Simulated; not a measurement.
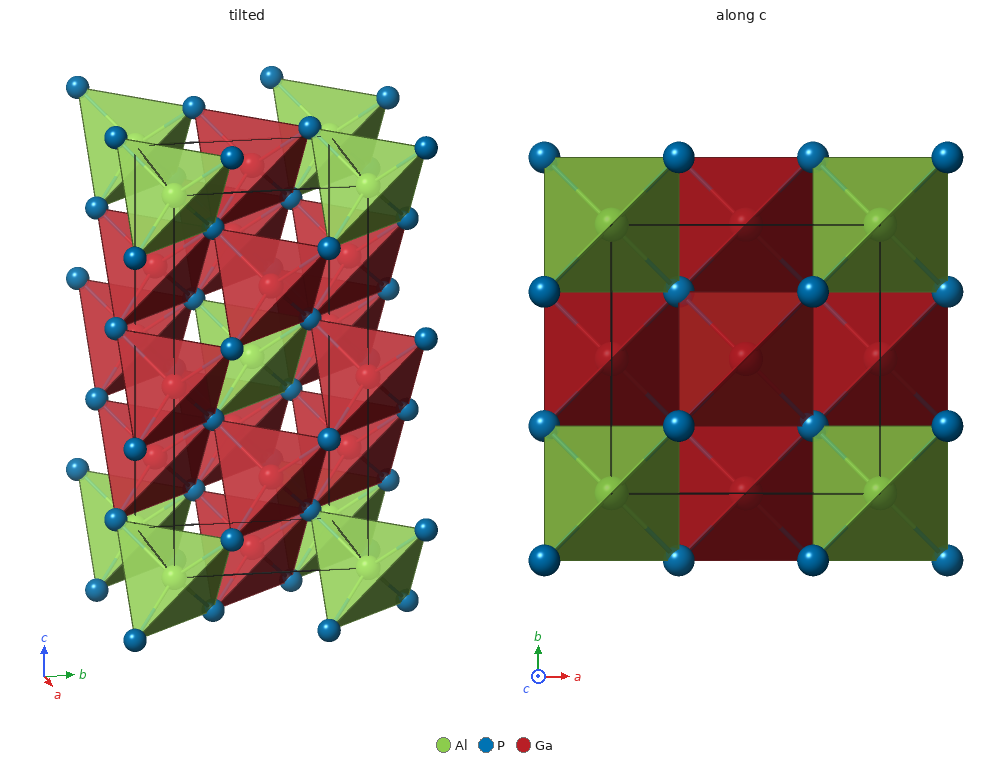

Shown here is a polyhedral view of the crystal, taken slightly off an axis and along the c axis. The parallelepiped is the conventional unit cell. Some atoms of the next cells are drawn as well.

AlGa₃P₄, space group I-42m (No. 121), a = 5.46 Å, b = 5.46 Å, c = 10.92 Å, α = 90.00°, β = 90.00°, γ = 90.00°.

The calculation used difference of finished runs, DFT, PBE, plane waves, PAW, with wavefunction cutoff 420 eV.

> Is it conducting or gapped at this level?

A semiconductor at this level, with a gap of 1.62 eV.

The cell started as a structure type filled with these elements by a generator (whether the compound takes this form wasn't checked). Earlier steps of the study may have refined or changed the cell and positions. It was the input of a calculation with the program.
